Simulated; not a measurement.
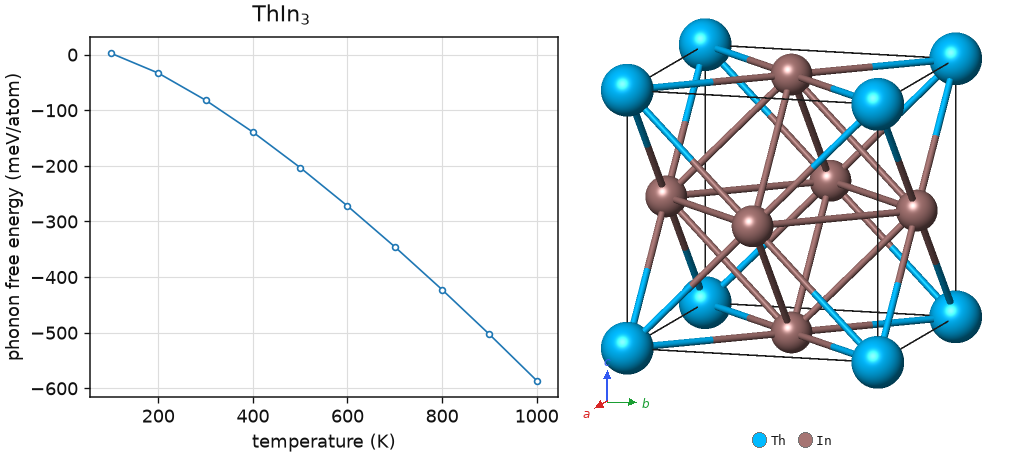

The plot gives the computed phonon free energy against temperature for ThIn₃, space group Pm-3m (No. 221) (cell built by us, not taken from a database). The conventional cell is drawn beside the plot.

Structure:
```
Th In
1.0
     4.86735    0.00000    0.00000
     0.00000    4.86735    0.00000
     0.00000    0.00000    4.86735
Th In
1 3
Direct
  0.00000 0.00000 0.00000
  0.00000 0.50000 0.50000
  0.50000 0.50000 0.00000
  0.50000 0.00000 0.50000
```

Calculation: plane-wave density functional theory, PAW datasets, Gaussian smearing 0.15 eV: harmonic lattice thermodynamics at fixed volume from displacements in the supercell given; kB is Boltzmann's constant. Level: r2SCAN, no spin polarisation.

```json
{"setting": "PAW set", "value": "soft_2"}
{"setting": "wave cutoff", "value": "500 eV"}
{"setting": "symmetry use", "value": "detected"}
{"setting": "k mesh of unit cell", "value": "8×8×8"}
{"setting": "supercell", "value": "(2, 2, 2)"}
```

From this curve and the settings, what does the calculation give for the phonon entropy and phonon heat capacity at the same points?

The phonon entropy rises from 3.054 kB/atom at temperature 100 K to 9.806 kB/atom at 1000 K. The phonon heat capacity rises from 2.699 kB/atom at temperature 100 K to 2.996 kB/atom at 1000 K.

```csv
temperature (K),phonon entropy (kB/atom),phonon heat capacity (kB/atom)
100,3.054,2.699
200,5.017,2.920
300,6.211,2.964
400,7.066,2.979
500,7.732,2.987
600,8.277,2.991
700,8.738,2.993
800,9.138,2.995
900,9.490,2.996
1000,9.806,2.996
```

Note: a metal or a gap under 0.1 eV, low and unstable modes depend on mesh and smearing.

Run time: the r2SCAN phonon run behind this took 14 min on 4 threads of Intel Xeon Platinum 8259CL (Skylake/Cascade Lake), with a peak memory of 7.1 GiB. The command was `dft run input.yaml --threads 4 --pin off --max-ram 8192MiB --backend cpu --events-out ev --progress --plain --runs-dir out`. The host was shared, and the program was a development build.
